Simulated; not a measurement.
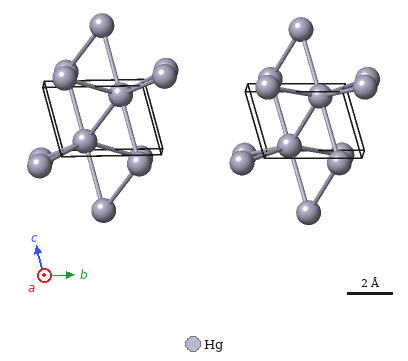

Two geometries of a crystal of Hg (built on the Bi_12 type), drawn at one scale. One is the start of a relaxation, the other its converged end. A ball-and-stick model of the cell of the calculation, seen from a free direction.

Method: DFT PBE, scalar-relativistic, plane waves, PAW. Settings: plane-wave cutoff 420 eV; k-point mesh 12 × 12 × 18; occupations gaussian; smearing width 0.1 eV; no spin polarisation; cell and atoms relaxed; force threshold 0.01 eV/Å; at most 80 steps.

Which of the two is the end point?

The right one is the relaxed one. Case: Bi type (C2/m, No. 12). The largest moves relative to the cell, 0.18 Å, are those of Hg atoms. The drawn cell changes as follows: a = b 4.553 → 4.436 Å (−2.6 %), c 3.321 → 3.226 Å (−2.9 %), α 104.9° → 106.7°, β 104.9° → 106.7°, γ 85.0° → 86.3°; the volume changes by −9.4 %. Near-neighbour distances that change, for instance: Hg–Hg 3.336 → 3.194 Å, Hg–Hg 3.228 → 3.094 Å, Hg–Hg 3.321 → 3.226 Å, Hg–Hg 3.175 → 3.128 Å. Bond angles that change, for instance: Hg–Hg–Hg 144.6° → 157.5°. The space group stays C2/m (No. 12). The energy falls by 11.3 meV per atom in 8 accepted moves (10 points after the start). The largest force component goes from 0.059 to 0.00034 eV/Å. Pressure: −0.74 GPa at the start and −0.02 GPa at the end. The line search rejected the trial step at point 6 of the run, counted from 0. The SCF was repeated once at an unchanged geometry on a basis and grid sized afresh for the cell, which shifted the energy by 0.8 meV per atom at most.

Cost: the PBE cell relaxation behind this (2 atoms in its input) took 3.2 min (wall time) on one thread (processor not recorded). The program was a development build.
